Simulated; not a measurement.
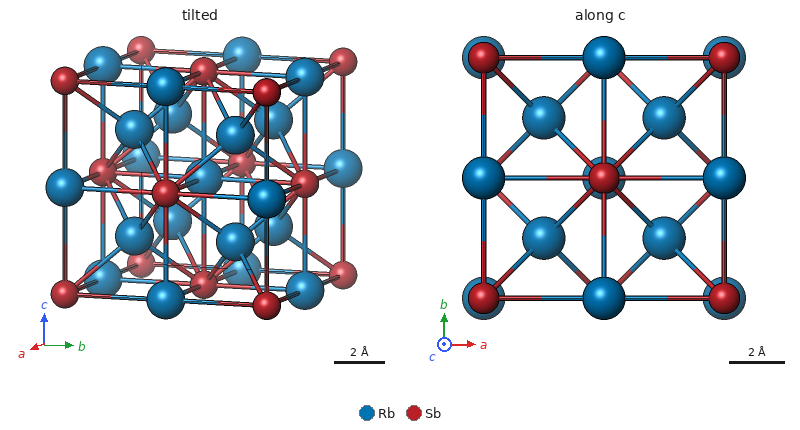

We look at a ball-and-stick model of the crystal slightly off an axis and along the c axis. The conventional unit cell is drawn as a box.

Rb₃Sb, D0₃ (BiF₃ or Fe₃Al type), space group Fm-3m (No. 225), a = 8.792 Å, b = 8.792 Å, c = 8.792 Å, α = 90.00°, β = 90.00°, γ = 90.00°. Starting structure: a structure type filled with these elements by a generator (whether the compound takes this form wasn't checked). The cell was then strained or its atoms displaced on purpose. It was run through an electronic-structure code as a DFT input.

This one geometry was computed with an electronic-structure code (DFT, plane waves, PAW) at three levels of theory: HSE06, PBE and r2SCAN. It was relaxed with r2SCAN and then strained.

How does the band gap change with the level of theory?

Answer. PBE: a gap of 0.57 eV, indirect; r2SCAN: a gap of 1.10 eV, indirect; HSE06: a gap of 1.16 eV, indirect.

Collect the results in a table.

Answer.
| level | cutoff (eV) | k-mesh of the run's cell | gap (eV) | pressure (GPa) |
| --- | --- | --- | --- | --- |
| HSE06 | 420 | 4×4×4 | 1.16 | 0.4 |
| PBE | 420 | 6×6×6 | 0.57 | 0.7 |
| r2SCAN | 500 | 6×6×6 | 1.10 | 0.2 |

Gaps are taken on the k-mesh, the band path or extra points of each run.

Wall-clock times with 4 atoms in the input: PBE single point, 1.3 s; r2SCAN single point, 2.9 s; HSE06 single point, 49 s. They ran on 4 threads of Arm Neoverse V2. Each time covers all that its run computed. The hosts were shared, so the times are rough. The program was a development build.
